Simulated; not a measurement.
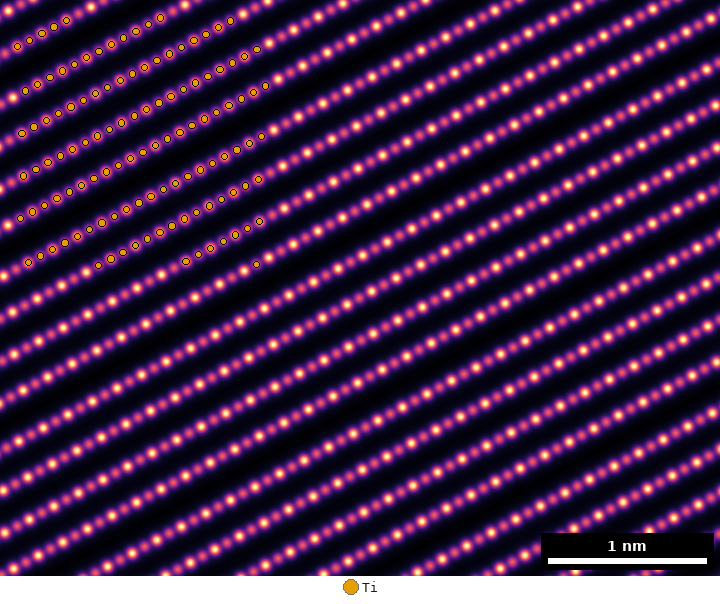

Dark-field STEM-like image of Ti (R-3m, No. 166) along [310]. Simulation: incoherent imaging, intensity Z^1.7 per atom, probe width 0.50 Å, thin sample. The probe carries 15 % of its weight in a tail 2.5 times as wide. The display is stretched by a gamma of 0.65; percentages refer to the linear signal. Structure: the end point of a relaxation with DFT PBE, scalar-relativistic, plane waves, PAW; the starting structure was generated, so it need not be a known form of this composition.

Coloured dots in one corner mark the columns of the model.

**What can be read from this image?**

The columns repeat on an oblique net of 1.77 × 9.69 Å with an angle of 93° (plane group p2). The brightest columns hold 2 Ti per repeat; in falling brightness follow 1 Ti (about 50 %). Brightness is counted from the darkest point of the image. The closest visible columns (Ti and Ti) are 0.87 Å apart in projection. Along the beam the structure repeats every 14.31 Å (by the cell; the image doesn't show it).

Timing: the PBE cell relaxation behind this (12 atoms in its input) took 8.1 min of wall time on one thread (processor not recorded). The program was a development build.
